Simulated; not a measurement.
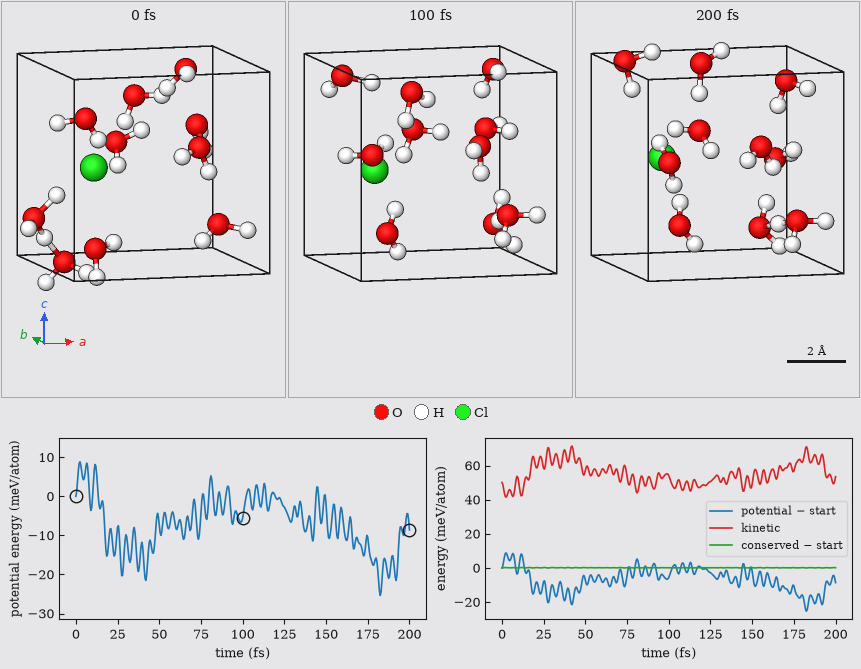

First-principles dynamics of a periodic cell with 10 H2O + 1 HCl at 1.025 g/cm³, 200 fs long. It starts from the last geometry of an earlier run, with fresh velocities. Frames and the history of the run. A ball-and-stick model of the simulation cell, seen slightly off an axis. Atoms that leave the cell re-enter on the other side.

Theory: DFT PBEsol, scalar-relativistic, plane waves, PAW. Run with plane-wave cutoff 420 eV; k-point mesh 1 × 1 × 1; Fermi-Dirac smearing 0.02 eV; low-accuracy preset; Nosé-Hoover thermostat (NVT); set temperature 400 K; time step 0.5 fs; thermostat time 200.0 fs.

Input file:
```yaml
accuracy: low
crystal:
  lattice:
    - [7.054004, 0.0, 0.0]
    - [0.0, 7.054004, 0.0]
    - [0.0, 0.0, 7.054004]
  atoms:
    - { symbol: O, position: [0.61126207, 0.14983985, 0.00487051] }
    - { symbol: H, position: [0.53151005, 0.20294694, -0.09170121] }
    - { symbol: H, position: [0.57811628, 0.01610733, 0.0013812] }
    - { symbol: O, position: [0.17148528, 0.22926558, 0.11984632] }
    - { symbol: H, position: [0.16432823, 0.17807102, -0.01290944] }
    - { symbol: H, position: [0.28541101, 0.29851453, 0.13909971] }
    - { symbol: O, position: [0.489269, 0.95509778, 0.54456805] }
    - { symbol: H, position: [0.60534529, 0.90583877, 0.60537326] }
    - { symbol: H, position: [0.47157287, 0.86346665, 0.44314852] }
    - { symbol: O, position: [0.19265175, 0.84650829, 0.97497269] }
    - { symbol: H, position: [0.11055426, 0.88357623, 0.87224246] }
    - { symbol: H, position: [0.27508729, 0.73278174, 0.93299525] }
    - { symbol: O, position: [0.46761652, 0.55892392, 0.82676182] }
    - { symbol: H, position: [0.59191738, 0.50182335, 0.83106308] }
    - { symbol: H, position: [0.42202359, 0.56439614, 0.69964949] }
    - { symbol: O, position: [0.08909579, 0.11665945, 0.78295093] }
    - { symbol: H, position: [0.16417738, 0.15103678, 0.67163388] }
    - { symbol: H, position: [-0.03338746, 0.18777468, 0.75719298] }
    - { symbol: O, position: [0.86029504, 0.80902708, 0.63383311] }
    - { symbol: H, position: [0.87770804, 0.73512125, 0.51754803] }
    - { symbol: H, position: [0.91058748, 0.92546298, 0.58222989] }
    - { symbol: O, position: [0.71834225, 0.27946124, 0.59568967] }
    - { symbol: H, position: [0.60680747, 0.19655093, 0.56480562] }
    - { symbol: H, position: [0.77653527, 0.31449933, 0.46917236] }
    - { symbol: O, position: [0.9981997, 0.71171858, 0.21625548] }
    - { symbol: H, position: [0.93277711, 0.57975509, 0.18536769] }
    - { symbol: H, position: [1.07781116, 0.79811102, 0.10585378] }
    - { symbol: O, position: [0.84845143, 0.3883847, 0.19614967] }
    - { symbol: H, position: [0.74862034, 0.32246029, 0.12659209] }
    - { symbol: H, position: [0.97696127, 0.31524936, 0.17133662] }
    - { symbol: Cl, position: [0.26492069, 0.57538087, 0.47476079] }
    - { symbol: H, position: [0.10556963, 0.68096613, 0.33073933] }
basis:
  ecutwfc: 420.0
kpoints:
  mp_grid: { grid: [1, 1, 1] }
hamiltonian:
  xc: pbesol
scf:
  occupations: { method: fermi_dirac, width: 0.02 }
  lower_state_search: "off"
md:
  timestep: 0.5
  n_steps: 400
  ensemble: nvt_nose_hoover
  temperature: 400.0
  initial_velocities: maxwell_boltzmann
  seed: 85721
  nose_hoover: { tau: 200.0, chain_length: 1 }
```

Command:
```bash
dft run input.yaml --threads 1 --pin off --max-ram 3072MiB --backend cpu --events-out ev --progress --plain --runs-dir out
```

What happens in this trajectory?

Answer. In the second half of the run the atoms are, in the root-mean-square, this far from where they began (common drift taken out): H 1.04 Å, O 0.87 Å, Cl 0.52 Å. The heavy atoms stay within a fraction of a molecule's size of their starting places; so short a run doesn't tell a liquid from a solid. Bond changes: 3 H–O bonds form between 96 fs and 184 fs; 2 H–O bonds break between 134 fs and 158 fs. The mean temperature in the second half is 435 K (standard deviation 47 K). The potential energy still changes at the end, so equilibrium isn't shown. The potential energy in the second half lies on average 7.5 meV per atom below the first frame. The conserved quantity stays between −0.055 and 0.28 meV per atom of its start. A straight-line fit has a slope that amounts to −0.03 meV per atom over 200 fs (under 0.1 % of the mean kinetic energy), and the ripple about it is 1.1 % of the kinetic energy's fluctuation. With a drift under 2 % and a ripple under 7 %, the integration is accurate.

Limits of the set-up: the program's low-accuracy preset was used; the periodic images lie only 7.1 Å apart, so the values are limited by the cell's size.

Cost: 8.3 min on 1 thread of Arm Neoverse V2, with other jobs on the host, peak memory 0.4 GiB.
